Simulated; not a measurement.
# Run report: SrVO₃, density-of-states calculation (part 2 of 2)

SrVO₃ (P1, 20 atoms in the cell); DFT PBE+U, scalar-relativistic, plane waves, PAW, Ueff = 3.25 eV on V d, spin-polarised; cutoff 420 eV, 5×5×5 k-mesh, Gaussian smearing of 0.1 eV, collinear spins. The structure was made by swapping elements on the sites of another compound; it need not be a known phase. It belongs to a series of runs on one base structure; here: Sr and V exchanged on 1 pairs of sites drawn at random in a supercell of the crystal, relaxed in part.

Geometry of the input (Å; fractional positions):
```
-4.1933  4.2009  3.8828
4.2694  -4.1972  3.9551
4.0799  4.0838  -3.8790
Sr 0.5105  0.4130  0.4101
Sr 0.0091  0.9771  0.4937
Sr 0.9375  0.4879  0.9411
V  0.3215  0.9208  0.9278
V  0.9621  0.0105  0.9698
V  0.5168  0.5307  0.9761
V  0.4915  0.9468  0.4609
Sr 0.0193  0.4761  0.4640
O  0.9555  0.7483  0.7560
O  0.4808  0.3445  0.7297
O  0.5303  0.7332  0.3324
O  0.0956  0.2192  0.2825
O  0.7789  0.0595  0.8036
O  0.2811  0.5773  0.8667
O  0.2769  0.9200  0.2265
O  0.7410  0.5154  0.2004
O  0.3253  0.8788  0.6048
O  0.7272  0.2091  0.5133
O  0.7479  0.7931  0.0345
O  0.2586  0.1962  0.9746
```

## Output, continued
```
--- Per-component energies (eV) ---
  E_band       = -1273.618827
  E_kinetic    = 4433.400386
  E_local      = -12574.539098  (includes V_loc(G=0)·N_el)
  E_nonlocal   = 1191.195539
  E_hartree    = 4745.820825
  E_xc         = -2107.309722
  E_vxc        = -2447.916003  (∫ρ·V_xc dr)
  E_hubbard    = 10.862189  (on-site DFT+U / exact-exchange correction)
  E_vhub       = 0.168352  (the Hubbard potential's part of the band-sum identity)
  E_paw        = -17117.939640  (= ΣΔE_a)
  E_vpaw       = -1367.599982  (= ΣTr[D̂ρ^β])
  E_aug_tail   = 0.030465  (compensation charges beyond the density's cutoff)
  E_ewald      = -11226.850943
  E_smearing   = -0.000000  (= −TS)
  E_closure    = 0.000000  (closes the sum)
  Σ components = -32645.329999   (vs F -32645.329999, Δ=0.00e0)
--- Forces (eV/Å), atoms counted from 1 ---
  atom   1  Sr    -0.00054426    -0.12284270    -0.03921257
  atom   2  Sr     0.06958198    -0.11829482     0.19759796
  atom   3  Sr     0.01748139    -0.10781910    -0.05831137
  atom   4  V     -0.02406280    -0.08119630    -0.05581018
  atom   5  V     -0.02069754     0.36587228     0.21473172
  atom   6  V     -0.09791485     0.10055835     0.05021619
  atom   7  V      0.32535173    -0.16561660     0.47507566
  atom   8  Sr     0.21882803     0.02967655    -0.05949803
  atom   9  O     -0.04312687     0.10341347     0.01834322
  atom  10  O      0.30794938     0.17329480    -0.02985459
  atom  11  O     -0.05008346     0.08337451    -0.20703472
  atom  12  O     -0.30908073    -0.01953124    -0.01384714
  atom  13  O      0.08379513    -0.23961705     0.10806118
  atom  14  O      0.01308233     0.20128313     0.07521198
  atom  15  O     -0.15966059    -0.05997551     0.02835963
  atom  16  O     -0.04674480    -0.32749852     0.07587176
  atom  17  O     -0.04675636     0.12577545    -0.17362960
  atom  18  O     -0.04578380     0.02408672    -0.21657850
  atom  19  O     -0.04843236     0.05192734    -0.62663974
  atom  20  O     -0.14314368    -0.01682090     0.23693845
  max |Σ_I F_I| component: 4.98e-5 eV/Å
--- Stress (GPa, compression-positive) ---
        3.251367      -0.226318       0.135627
       -0.226310       2.117990       0.038423
        0.135637       0.038422       1.479772
  P = ⅓ Tr σ = 2.2830 GPa (22.830 kbar)
--- Band table (eV; the first three rows and the last of 126) ---
  k-point 0 ↑: bands = ["-57.1987", "-57.1428", "-56.1808", "-54.7044", "-31.1044", "-31.0687", "-31.0550", "-31.0072", "-30.9747", "-30.9251", "-30.3979", "-29.8908", "-29.8381", "-28.6725", "-28.6017", "-28.5366", "-24.8318", "-24.6323", "-24.2114", "-24.0346", "-9.4172", "-9.1869", "-9.0657", "-9.0376", "-8.9366", "-8.8117", "-8.7829", "-8.6528", "-8.4295", "-8.2322", "-8.0958", "-7.7687", "-6.8171", "-6.7298", "-6.6703", "-6.5396", "-6.3956", "-6.3355", "-6.0834", "-6.0261", "-6.0165", "-5.8876", "-5.6291", "-5.2992", "3.4700", "3.5895", "3.6603", "3.7219", "3.7605", "3.8091", "4.0533", "4.2696", "4.4761", "4.6071", "4.6831", "4.8079", "4.9312", "5.0702", "5.0883", "5.3030", "5.4515", "5.5455", "5.6796", "5.8187", "5.9102", "5.9856", "6.2131", "6.2767", "6.3666", "6.5186", "6.6432", "6.7721", "6.8109", "6.8703", "7.0848", "7.1507", "7.2598", "7.4723", "7.6018", "7.7650", "8.5432", "8.6778", "8.8494", "9.2024", "10.3284", "10.4694", "10.5892", "10.6099", "10.8834", "11.3389", "11.4606", "11.6040", "11.7916", "12.0005"]
  k-point 1 ↑: bands = ["-57.1988", "-57.1429", "-56.1808", "-54.7044", "-31.1044", "-31.0687", "-31.0551", "-31.0072", "-30.9746", "-30.9251", "-30.3979", "-29.8908", "-29.8381", "-28.6725", "-28.6017", "-28.5366", "-24.8317", "-24.6317", "-24.2121", "-24.0347", "-9.4329", "-9.2761", "-9.1051", "-9.0161", "-8.9336", "-8.7889", "-8.7364", "-8.6207", "-8.4280", "-8.2034", "-8.0408", "-7.7531", "-6.8145", "-6.7411", "-6.6704", "-6.5588", "-6.4235", "-6.3419", "-6.0855", "-6.0331", "-5.9994", "-5.9045", "-5.6475", "-5.3175", "3.5137", "3.6068", "3.7381", "3.7783", "3.8240", "3.8978", "4.0825", "4.3141", "4.4475", "4.5437", "4.6422", "4.7530", "4.7829", "5.0165", "5.1844", "5.2032", "5.4343", "5.5943", "5.6757", "5.8294", "5.9162", "5.9873", "6.1928", "6.3094", "6.3867", "6.5829", "6.6006", "6.6760", "6.7812", "6.8953", "7.0240", "7.1409", "7.2788", "7.4345", "7.6154", "7.7274", "8.5277", "8.6668", "8.8712", "9.1896", "10.3662", "10.4501", "10.5916", "10.6246", "10.8446", "11.3734", "11.4639", "11.5760", "11.8326", "12.0659"]
  k-point 2 ↑: bands = ["-57.1988", "-57.1430", "-56.1808", "-54.7045", "-31.1043", "-31.0687", "-31.0552", "-31.0072", "-30.9745", "-30.9251", "-30.3979", "-29.8908", "-29.8381", "-28.6725", "-28.6018", "-28.5366", "-24.8316", "-24.6305", "-24.2132", "-24.0349", "-9.4439", "-9.3806", "-9.1895", "-9.0116", "-8.8836", "-8.7518", "-8.6902", "-8.5879", "-8.4119", "-8.1601", "-7.9744", "-7.7101", "-6.8082", "-6.7569", "-6.6800", "-6.6104", "-6.4384", "-6.3554", "-6.0865", "-6.0629", "-5.9715", "-5.9227", "-5.6775", "-5.3473", "3.5813", "3.6696", "3.8438", "3.8784", "3.9997", "4.1197", "4.1448", "4.2845", "4.3358", "4.4132", "4.5291", "4.5874", "4.8101", "4.9456", "5.0208", "5.2110", "5.5027", "5.6185", "5.6855", "5.7838", "5.9115", "6.0688", "6.1021", "6.3310", "6.4048", "6.5130", "6.6157", "6.6954", "6.7401", "6.9327", "6.9595", "7.1394", "7.2511", "7.4128", "7.5617", "7.6738", "8.5180", "8.6196", "8.8972", "9.1917", "10.4103", "10.4626", "10.5747", "10.6395", "10.7921", "11.3838", "11.4731", "11.5615", "11.9502", "12.1215"]
  k-point 62 ↓: bands = ["-57.0965", "-57.0381", "-55.1672", "-52.1372", "-31.0147", "-30.9739", "-30.9329", "-30.9091", "-30.8609", "-30.8371", "-29.9474", "-28.6332", "-28.5537", "-26.1532", "-26.0569", "-25.9894", "-24.8279", "-24.6289", "-24.2010", "-24.0360", "-9.5066", "-9.3058", "-9.1443", "-8.9773", "-8.8674", "-8.8031", "-8.7440", "-8.5891", "-8.3760", "-8.1684", "-8.0928", "-7.8683", "-6.8210", "-6.7281", "-6.6800", "-6.5195", "-6.4577", "-6.3452", "-6.1193", "-6.0879", "-5.9340", "-5.8924", "-5.6425", "-5.2853", "3.6573", "3.7555", "3.8566", "3.9947", "4.0546", "4.1307", "4.2700", "4.3965", "4.4586", "4.5452", "4.6123", "4.8279", "4.8508", "5.1428", "5.2583", "5.3303", "5.5347", "5.6128", "5.8137", "5.9434", "6.0865", "6.1760", "6.3017", "6.3940", "6.4766", "6.5754", "6.6824", "6.7626", "6.8714", "6.9838", "7.0309", "7.2088", "7.2869", "7.5247", "7.6805", "7.7851", "10.4890", "10.5724", "10.7071", "10.7885", "10.9589", "11.4887", "11.8134", "11.9652", "12.1877", "12.4496", "12.4902", "12.7709", "12.9842", "13.0945"]
Occupation matrices written to [file]
--- Löwdin populations: 20 sites ---
  site symbol       q [e]    m [muB]
     0     Sr      8.2747     0.0035
     1     Sr      8.2762     0.0036
     2     Sr      8.2736     0.0029
     3      V     11.9225     2.9016
     4      V     11.6569     1.0380
     5      V     11.6043     0.1049
     6      V     11.6153     0.1059
     7     Sr      8.2622     0.0024
     8      O      7.0483    -0.0059
     9      O      6.7486    -0.0018
    10      O      6.7652    -0.0004
    11      O      7.0905     0.0049
    12      O      6.7541    -0.0725
    13      O      6.9091    -0.0191
    14      O      6.8148    -0.0267
    15      O      7.0665    -0.0055
    16      O      6.8777    -0.0335
    17      O      6.9477    -0.0091
    18      O      6.7310    -0.0258
    19      O      6.9647    -0.0173
  spilling = 0.008513 (of n_electrons = 164.000000)
```

## File populations.tsv
```
# site	symbol	l	j	q_up	q_dn
# orbitals = lowdin
# n_electrons = 164.000000
# spilling = 0.008513
# projection_atom_Sr: [Ar 3d10] 4s2 4p6 5s2
# projection_atom_V: [Ne] 3s2 3p6 3d3 4s2
# projection_atom_O: [He] 2s2 2p4
0	Sr	0_4S	-	0.981172	0.981026
0	Sr	0_5S	-	0.171105	0.167865
0	Sr	1_4P	-	2.986835	2.986737
1	Sr	0_4S	-	0.983557	0.983392
1	Sr	0_5S	-	0.167114	0.163786
1	Sr	1_4P	-	2.989239	2.989133
2	Sr	0_4S	-	0.981824	0.981582
2	Sr	0_5S	-	0.168922	0.166318
2	Sr	1_4P	-	2.987539	2.987445
3	V	0_3S	-	0.996309	0.996407
3	V	0_4S	-	0.211798	0.177335
3	V	1_3P	-	2.995770	2.995512
3	V	2_3D	-	3.208128	0.341200
4	V	0_3S	-	0.994121	0.994262
4	V	0_4S	-	0.208389	0.200426
4	V	1_3P	-	2.990595	2.990889
4	V	2_3D	-	2.154365	1.123847
5	V	0_3S	-	0.993757	0.993779
5	V	0_4S	-	0.206730	0.205399
5	V	1_3P	-	2.989060	2.989110
5	V	2_3D	-	1.665023	1.561399
6	V	0_3S	-	0.993583	0.993612
6	V	0_4S	-	0.197248	0.196148
6	V	1_3P	-	2.987445	2.987651
6	V	2_3D	-	1.682318	1.577258
7	Sr	0_4S	-	0.976777	0.976280
7	Sr	0_5S	-	0.172592	0.171285
7	Sr	1_4P	-	2.982913	2.982344
8	O	0_2S	-	0.915485	0.915629
8	O	1_2P	-	2.605709	2.611470
9	O	0_2S	-	0.918599	0.918370
9	O	1_2P	-	2.454825	2.456850
10	O	0_2S	-	0.913001	0.912601
10	O	1_2P	-	2.469394	2.470160
11	O	0_2S	-	0.921531	0.921481
11	O	1_2P	-	2.626173	2.621348
12	O	0_2S	-	0.907295	0.907562
12	O	1_2P	-	2.433470	2.505744
13	O	0_2S	-	0.912478	0.912427
13	O	1_2P	-	2.532489	2.551684
14	O	0_2S	-	0.909222	0.909807
14	O	1_2P	-	2.484875	2.510944
15	O	0_2S	-	0.925835	0.925367
15	O	1_2P	-	2.604658	2.610664
16	O	0_2S	-	0.906090	0.907245
16	O	1_2P	-	2.515989	2.548357
17	O	0_2S	-	0.918698	0.918123
17	O	1_2P	-	2.550575	2.560280
18	O	0_2S	-	0.899110	0.899215
18	O	1_2P	-	2.453495	2.479143
19	O	0_2S	-	0.912603	0.913261
19	O	1_2P	-	2.561060	2.577735
```

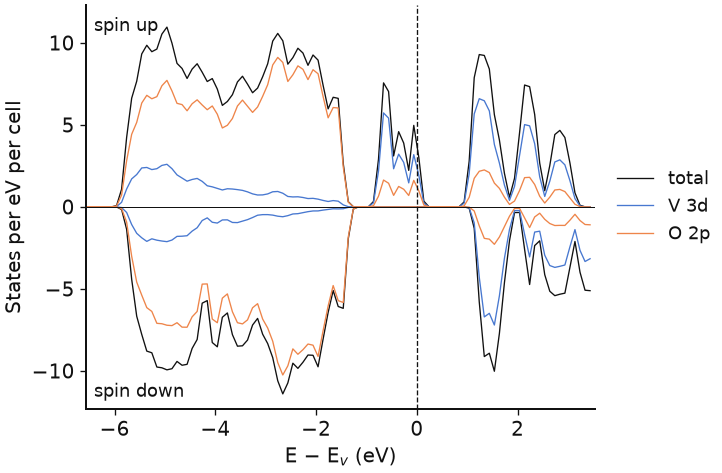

*Density of states (projected on Löwdin-orthogonalised atomic shells), with energies from the valence-band top.*

There is a gap of 1.06 eV on the k-point mesh.

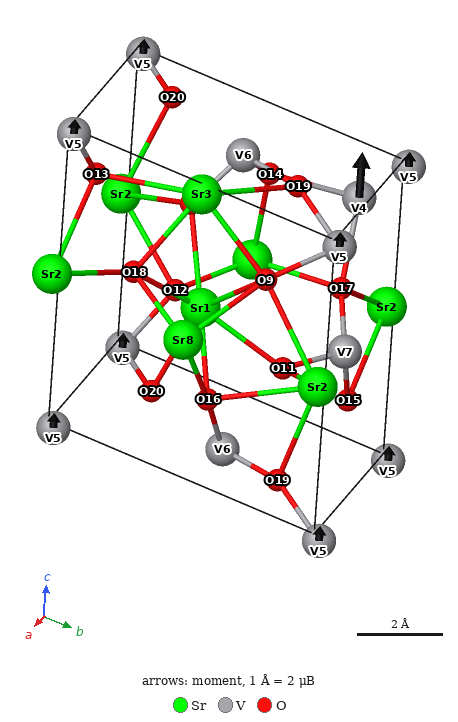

*Magnetic moments of the sites as black arrows (ball-and-stick view of the cell of the calculation, seen slightly off an axis; atoms are numbered from 1 in the order of the input); small moments hardly show. The run is collinear, so the axis drawn is arbitrary.*

Site moments: V4 (2.17 μB); V5 (0.71 μB); V6, V7 (0.07 μB); O13 (−0.05 μB). They are counted near the atoms and needn't add up to the moment of the cell.

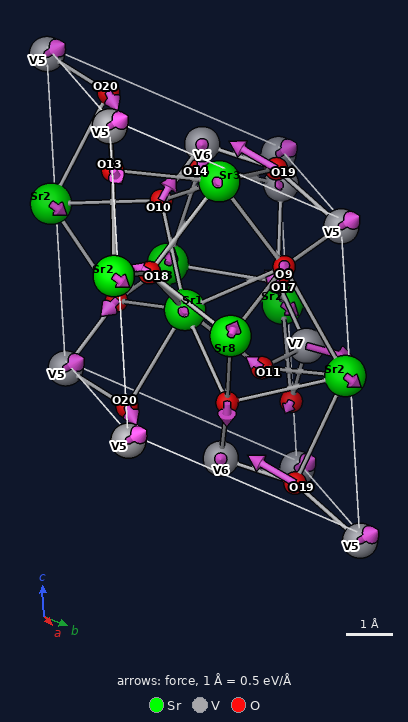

*Forces on the atoms as pink arrows (ball-and-stick view of the cell of the calculation, seen slightly off an axis; atoms are numbered from 1 in the order of the input).*

The largest act on O19 (0.63 eV/Å); V7 (0.60 eV/Å); V5 (0.42 eV/Å); O10 (0.35 eV/Å), among others. The geometry is not a stationary point of this energy.

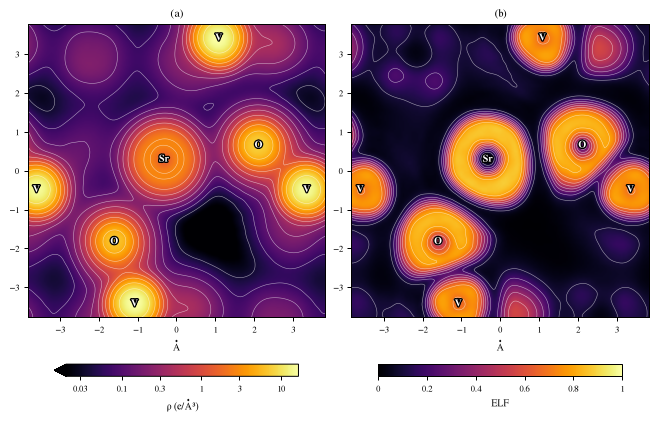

*(a) valence pseudo-density; (b) electron localisation function on the (011̄) plane of the conventional cell.*

The plane passes through Sr, V and O nuclei. V–O (1.69 Å): ρ is about 1.5 e/Å³ halfway; the ELF is about 0.30 at the midpoint. Away from the nuclei the density in this plane falls to 0.009 e/Å³ at its lowest. The strong features right at Sr and V lie inside the PAW spheres (semicore, d or f shells) and say nothing about bonding. In a PAW calculation such maps are meaningful between the atoms, not at the nuclei.

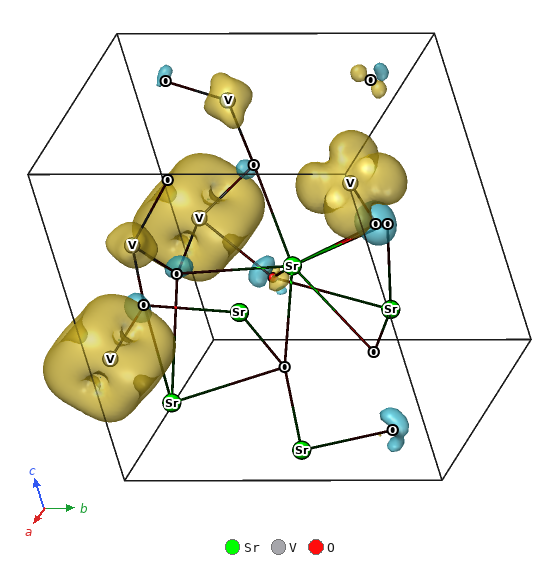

*Isosurfaces of the spin density at +0.04 (yellow) and −0.04 e/Å³ (cyan), seen at an oblique angle. Sticks mark near contacts. The outline is the cell set on symmetry axes.*

The cell of the calculation (20 atoms) carries 4.0 μB net.

Time and hardware: the PBE+U single point behind this (20 atoms in its input) needed 9.5 min of wall time on 4 threads of Intel Xeon at 2.5 GHz (Skylake/Cascade Lake), with a peak memory of 2.9 GiB. Command: `dft run input.yaml --threads 4 --pin off --max-ram 9216MiB --backend cpu --events-out ev --progress --plain --runs-dir out`. The host was shared, and the program was a development build.
